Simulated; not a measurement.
**Single-point calculation, with input and output: NiSi**

NiSi (Fm-3m, 2 atoms in the cell), computed with DFT, PBE, PAW with the program's default frozen-core files, scalar-relativistic, no spin polarisation.

Its volume is 0.93 times that of the source entry. It belongs to a series of runs on one base structure; here: volume scaled by 0.93, to set the pressure. Figures and captions count atoms from 1; the log counts them from 0 in places.

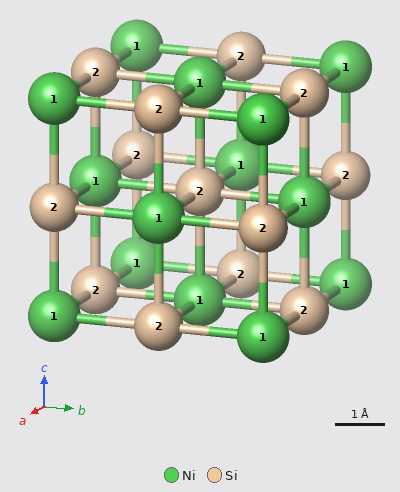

Figure 1. The structure as given in the input (ball-and-stick view of the cell 4 times as large as that of the calculation, set on its symmetry axes, seen slightly off an axis; atoms are numbered from 1 in the order of the input).

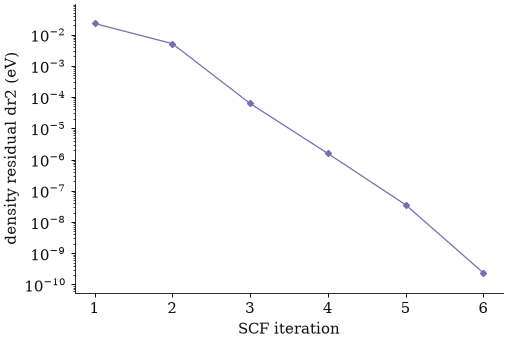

Figure 2. Convergence of the self-consistent field: density residual dr2 against the SCF iteration. The residual falls at every step.

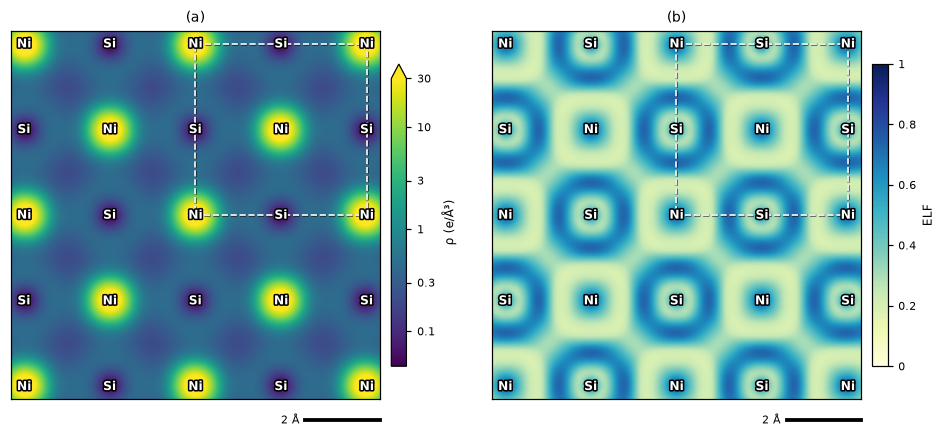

Figure 3. (a) valence pseudo-density; (b) electron localisation function on the (001) plane of the conventional cell. Si–Ni (2.31 Å): ρ at the midpoint is about 0.46 e/Å³; the ELF is about 0.50 at the midpoint. Away from the nuclei the density in this plane falls to 0.2 e/Å³ at its lowest. The strong features right at Ni lie inside the PAW spheres (semicore, d or f shells) and say nothing about bonding. The plotted fields are those of the smooth pseudo-waves, so they aren't physical inside the PAW spheres.

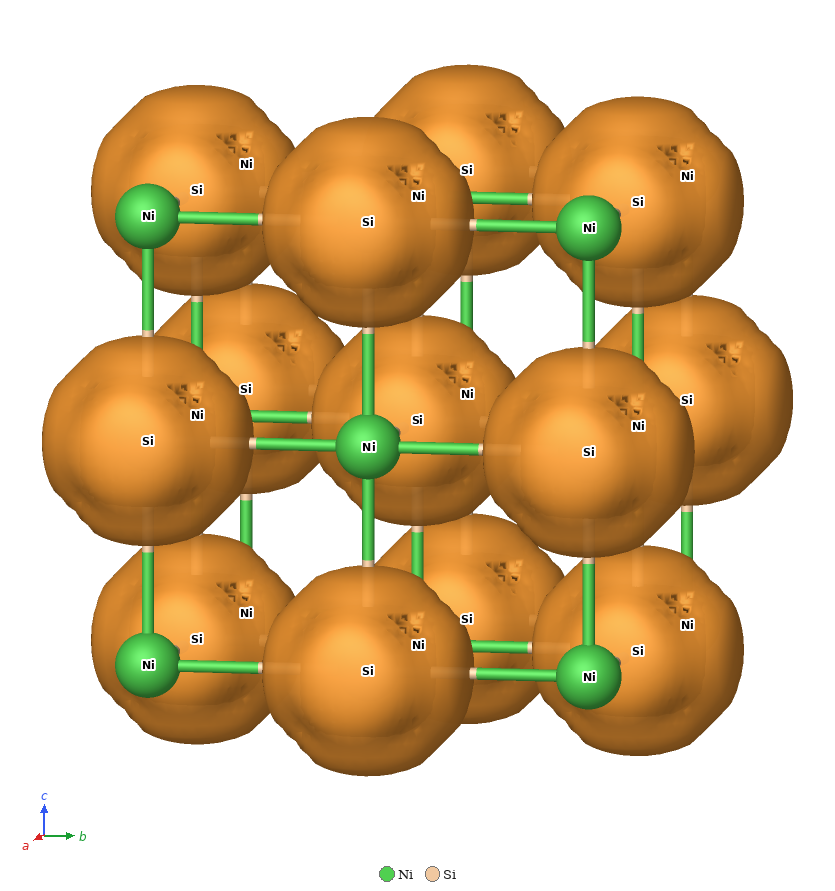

Figure 4. Isosurface of the electron localisation function at 0.6 (orange), seen slightly off an axis. Only the valence region is drawn (cores and ρ < 0.01 e/Å³ removed). Sticks mark near contacts. The outline is the cell set on symmetry axes. Values along some short contacts: Si–Ni (2.31 Å): the ELF is about 0.50 at the midpoint.

The input and output of the run follow.

## Input
```yaml
crystal:
  lattice:
    - [0.0, 2.3132102729, 2.3132102729]
    - [2.3132102729, 0.0, 2.3132102729]
    - [2.3132102729, 2.3132102729, 0.0]
  atoms:
    - { symbol: Ni, position: [0.0, 0.0, 0.0] }
    - { symbol: Si, position: [0.5, 0.5, 0.5] }
kpoints:
  mp_grid: { grid: [15, 15, 15] }
scf:
  occupations: { method: fermi_dirac, width: 0.05 }
hamiltonian:
  xc: pbe
  pseudopotentials: { kind: paw }
output:
  forces: true
  stress: true
  eigenvalues: true
  write_density: true
  write_potential: true
  elf: true
  volumetric_format: npy
```

Launch command:
```bash
dft run input.yaml --threads 1 --pin off --max-ram 3584MiB --backend cpu --events-out ev --progress --plain --runs-dir out
```

## What the program printed
```
Engine: dft, x86_64-unknown-linux-gnu
Pseudopotentials: kind: paw
Pseudopotential: Ni, paw, valence charge 18, recommended cutoff 420 eV (normal), Ni.paw
Pseudopotential: Si, paw, valence charge 4, recommended cutoff 420 eV (normal), Si.paw
Functional definition: PBE
  parameter kappa = 0.804
  parameter beta = 0.06672455060314922
  exchange = pbe_x(kappa = kappa, mu = beta*pi^2/3)
  correlation = pbe_c(beta = beta)
Crystal: 2 atoms, lattice volume = 24.756 Å³
Basis set: ecut = 420 eV, 531 PW (Γ), exchange–correlation on 48×48×48 points (8 copies of the dense FFT grid, shifted against one another)
Bands: 15, of which v1, the nominal top of the filled ones, is band 11 counted from 1 (10 counted from 0)
Symmetry: 48 space group operations
Space group: Fm-3m (ITA 225), of the structure as read, at distance tolerance 2.9e-5 Å
k-points: 120 of 3375
Non-local potential: Ni, projectors of the file, l = 0: 3, l = 1: 2, l = 2: 3, l = 3: 1
Non-local potential: Si, projectors of the file, l = 0: 2, l = 1: 2, l = 2: 2
PAW form: soft (Blöchl's): semilocal exchange-correlation on the pseudo side does not see the compensation charge
PAW one-centre angular grid: Ni, 590 points (default); XC on 64 Gauss nodes
PAW one-centre angular grid: Si, 110 points (default); XC on 64 Gauss nodes
Initial density: superposition of atomic densities (neutral atoms: chi_scale 0, normalization atom), corrected by the library's trained network
Initial wavefunctions: pseudopotential atomic-orbital guess
Functional: x = pbe(κ = 0.804, μ = 0.2195149727645171), c = pbe(β = 0.06672455060314922)
SCF iter   1: F=—  HF=-6475.435898 eV  |F-HF|=—  |Δ(HF+E_count)|=         —  Δρ=1.29e-2  dr2=2.26e-2  ethr=1.77e-3  ⟨swp⟩=4.7  Hψ=9072  notcnv=0
preconditioner: auto → none  [metal: Δε(μ)=0.006 eV  Ē_g=8.840 eV  σ=0.050 eV  W_gap=0.03  n_scr=8 (ndim 8)  ℏωp=27.9 eV  f_vac=0.000  D(μ)=1.24/eV (n_scr^D=14)  sad-step TF]
SCF iter   2: F=—  HF=-6475.433843 eV  |F-HF|=—  |Δ(HF+E_count)|=   2.05e-3  Δρ=5.99e-3  dr2=5.13e-3  ethr=1.03e-4  ⟨swp⟩=2.0  Hψ=3159  notcnv=0  defer=16
SCF iter   3: F=—  HF=-6475.433133 eV  |F-HF|=—  |Δ(HF+E_count)|=   7.11e-4  Δρ=6.49e-4  dr2=6.22e-5  ethr=2.33e-5  ⟨swp⟩=1.1  Hψ=1811  notcnv=0  defer=16
SCF iter   4: F=—  HF=-6475.433127 eV  |F-HF|=—  |Δ(HF+E_count)|=   5.79e-6  Δρ=1.27e-4  dr2=1.56e-6  ethr=2.83e-7  ⟨swp⟩=2.2  Hψ=2857  notcnv=0  defer=16
iter 5 did not close the SCF: its close was put off for the readings that it lacked (scf_convergence_deferred on its scf_iter line)
SCF iter   5: F=-6475.433129 eV  HF=-6475.433129 eV  |F-HF|=3.83e-8  |Δ(HF+E_count)|=   1.58e-6  Δρ=1.70e-5  dr2=3.55e-8  ethr=7.07e-9  ⟨swp⟩=2.1  Hψ=2635  notcnv=0  defer=16
SCF iter   6: F=-6475.433129 eV  HF=-6475.433129 eV  |F-HF|=3.16e-10  |Δ(HF+E_count)|=  1.31e-10  Δρ=1.60e-6  dr2=2.34e-10  ethr=1.61e-10  ⟨swp⟩=6.0  Hψ=10726  notcnv=0
SCF 1 converged in 6 iterations: F = -6475.433129 eV  dr2 = 2.34e-10
  greatest PAW one-centre occupation: 1.001 electrons in one spin orbital (limit 2), on the Ni atom at site 0 (counted from 0), in its partial waves of l = 1
SCF converged after 6 iterations
Free energy (F): -6475.433129 eV
Harris-Foulkes:  -6475.433129 eV  (|F-HF|=3.16e-10)
Internal energy: -6475.423319 eV  (E = F + TS)
E sigma→0 (E₀):  -6475.428224 eV
Entropy (-TS):   -0.009810 eV (-4.905 meV/atom)
Fermi energy:    14.172477 eV
--- Per-component energies (eV) ---
  E_band       = -331.030709
  E_kinetic    = 328.997253
  E_local      = -4388.651559  (includes V_loc(G=0)·N_el)
  E_nonlocal   = 662.548755
  E_hartree    = 1878.211061
  E_xc         = -142.078583
  E_vxc        = -158.897278  (∫ρ·V_xc dr)
  E_paw        = -2144.292966  (= ΣΔE_a)
  E_vpaw       = -531.451535  (= ΣTr[D̂ρ^β])
  E_aug_tail   = 0.000599  (compensation charges beyond the density's cutoff)
  E_ewald      = -2670.157879
  E_smearing   = -0.009810  (= −TS)
  E_closure    = -0.000000  (closes the sum)
  Σ components = -6475.433129   (vs F -6475.433129, Δ=0.00e0)
--- Forces (eV/Å), atoms counted from 1 ---
  atom   1  Ni    -0.00000000     0.00000000     0.00000000
  atom   2  Si     0.00000000    -0.00000000     0.00000000
  max |Σ_I F_I| component: 4.44e-31 eV/Å
--- Stress (GPa, compression-positive) ---
       12.092840      -0.000000       0.000000
        0.000000      12.092840      -0.000000
        0.000000      -0.000000      12.092840
  P = ⅓ Tr σ = 12.0928 GPa (120.928 kbar)
--- Band table (eV; the first three rows and the last of 120) ---
  k-point 0: bands = ["-89.4069", "-49.8210", "-49.8210", "-49.8210", "1.5808", "11.4315", "11.4315", "11.4315", "11.4731", "11.4731", "18.5033", "18.5033", "18.5033", "24.5028", "24.5028"]
  k-point 1: bands = ["-89.4069", "-49.8214", "-49.8211", "-49.8211", "1.6728", "11.3804", "11.4150", "11.4150", "11.4757", "11.4757", "18.0247", "18.5446", "18.5446", "24.0190", "24.5853"]
  k-point 2: bands = ["-89.4068", "-49.8225", "-49.8213", "-49.8213", "1.9476", "11.2161", "11.2940", "11.2940", "11.5637", "11.5637", "16.8812", "18.6604", "18.6604", "23.3430", "24.6943"]
  k-point 119: bands = ["-89.4063", "-49.8272", "-49.8269", "-49.8247", "6.8592", "9.4815", "9.4851", "10.4878", "12.4578", "12.7757", "13.0447", "13.3020", "14.0723", "23.2963", "24.5857"]
```

## File rho_z.tsv
```
# z_ang	rho[e/angstrom^3]
# format = dft-planar-average/11
# lattice	0.000000000	2.313210273	2.313210273
# lattice	2.313210273	0.000000000	2.313210273
# lattice	2.313210273	2.313210273	0.000000000
# sites	2
# site	28	0.000000000	0.000000000	0.000000000
# site	14	2.313210273	2.313210273	2.313210273
0.000000	2.743342e0
0.136307	2.500617e0
0.272614	1.925841e0
0.408922	1.317173e0
0.545229	8.631991e-1
0.681536	5.876530e-1
0.817843	4.386774e-1
0.954151	3.615515e-1
1.090458	3.207000e-1
1.226765	2.962442e-1
1.363072	2.791462e-1
1.499379	2.688651e-1
1.635687	2.657373e-1
1.771994	2.688651e-1
1.908301	2.791462e-1
2.044608	2.962442e-1
2.180916	3.207000e-1
2.317223	3.615515e-1
2.453530	4.386774e-1
2.589837	5.876530e-1
2.726144	8.631991e-1
2.862452	1.317173e0
2.998759	1.925841e0
3.135066	2.500617e0
```

## File v_z.tsv
```
# z_ang	v_es[eV]	v_tot[eV]
# format = dft-planar-average/11
# xc	pbe
# density_cutoff_ev	1680
# datasets	Ni=:simpson_from_first_knot:soft	Si=:simpson_from_first_knot:soft
# lattice	0.000000000	2.313210273	2.313210273
# lattice	2.313210273	0.000000000	2.313210273
# lattice	2.313210273	2.313210273	0.000000000
# sites	2
# site	28	0.000000000	0.000000000	0.000000000
# site	14	2.313210273	2.313210273	2.313210273
0.000000	2.300367e0	-1.031098e1
0.136307	2.527632e0	-1.003929e1
0.272614	3.186071e0	-9.249102e0
0.408922	4.182150e0	-8.060360e0
0.545229	5.345593e0	-6.673487e0
0.681536	6.327866e0	-5.429211e0
0.817843	6.758463e0	-4.729829e0
0.954151	6.528801e0	-4.799531e0
1.090458	5.733173e0	-5.607123e0
1.226765	4.628655e0	-6.825426e0
1.363072	3.604168e0	-7.970853e0
1.499379	2.918798e0	-8.744233e0
1.635687	2.677109e0	-9.019720e0
1.771994	2.918798e0	-8.744233e0
1.908301	3.604168e0	-7.970853e0
2.044608	4.628655e0	-6.825426e0
2.180916	5.733173e0	-5.607123e0
2.317223	6.528801e0	-4.799531e0
2.453530	6.758463e0	-4.729829e0
2.589837	6.327866e0	-5.429211e0
2.726144	5.345593e0	-6.673487e0
2.862452	4.182150e0	-8.060360e0
2.998759	3.186071e0	-9.249102e0
3.135066	2.527632e0	-1.003929e1
```

## Summary

```csv
quantity,value
outcome,converged
space group (tolerance 0.01 Å),Fm-3m (225)
electrons treated,22
free energy,−6475.4331 eV
Fermi energy,14.172 eV
pressure,12.09 GPa
largest force (length of the vector),under 0.001 eV/Å
hardware,"1 thread of AMD EPYC (Zen 5), 64 GiB of memory available, shared host"
wall time,1.2 s
peak memory,0.38 GiB
```

The run has no spin polarisation, so a magnetic state may lie lower. The cell is under a pressure of 12.1 GPa at this level, so it is not at its volume of zero pressure.
